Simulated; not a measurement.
TiAl$_{5}$

```
Al Ti
1.0
    -4.04284   -4.06395   -0.07903
     0.07900    4.06399    4.04290
    -4.08435    4.02416   -4.08434
Al Ti
10 2
Direct
  0.49866 0.99960 0.99982
  0.84045 0.15784 0.66546
  0.33620 0.16207 0.66942
  0.65687 0.34137 0.33418
  0.16112 0.33714 0.33022
  0.99866 0.49960 0.99982
  0.83620 0.66207 0.66942
  0.34045 0.65784 0.66546
  0.66112 0.83714 0.33022
  0.15687 0.84137 0.33418
  0.99866 0.99960 0.99982
  0.49866 0.49960 0.99982
```

Space group P2/m (the run itself found P-1); a generated structure, not necessarily the stable one; computed without spin polarisation.

The calculation used DFT PBE, scalar-relativistic, plane waves, PAW.

Core electrons are frozen (PAW), and the valence fields are smoothed inside the atomic spheres.

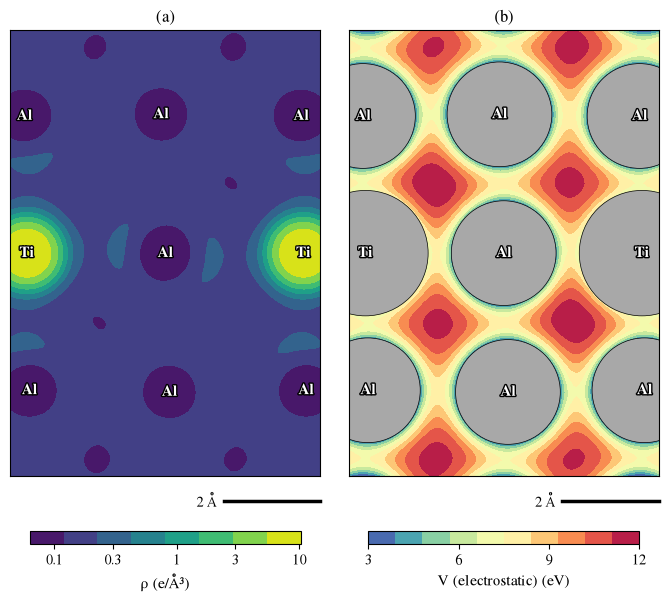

Figure 1. (a) valence electron density; (b) electrostatic potential (local pseudopotential plus Hartree) felt by an electron on the (011̄) plane of the calculation cell. Grey discs cover the atomic cores in the potential map.

> Describe what can be read from this map.

The plane passes through Al and Ti nuclei.
Al–Al (2.83 Å): ρ at the midpoint is about 0.2 e/Å³.
Ti–Al (2.84 Å): the density is about 0.21 e/Å³ at the midpoint.


Between the atoms the lowest density in this plane is 0.11 e/Å³.
Outside the cores the potential energy rises away from the atoms and is highest about 2.0 Å from the nearest atoms; its zero is arbitrary.

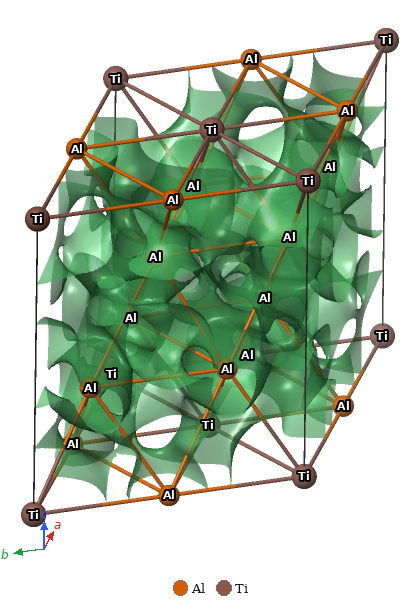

Figure 2. Isosurface of the electron localisation function at 0.55 (green), seen at an oblique angle. Core shells and regions of very low density are left out. Sticks mark near contacts.

> Identify the bonds, lone pairs and shells in this picture.

At this value the surface marks out one network that runs through the whole crystal, counted in one cell of 12 atoms. Any copies at cell faces, edges or corners count once. Along the contacts the grid gives the following. Al–Al (2.80 Å): the ELF peaks at about 0.60 between the atoms. Ti–Ti (2.80 Å): the ELF is about 0.35 at the midpoint.

> Does the calculation make it a metal, or give it a gap?

It is metallic or semimetallic at this level of theory: no gap opens.

Run time: the PBE single point behind this (12 atoms in its input) took 31 s of wall time on 4 threads of Intel Xeon Platinum 8259CL (Skylake/Cascade Lake), with a peak memory of 1 GiB. The command was `dft run input.yaml --threads 4 --pin off --max-ram 9216MiB --backend cpu --events-out ev --progress --plain --runs-dir out`. The host was shared, so the time is rough. The program was a development build.
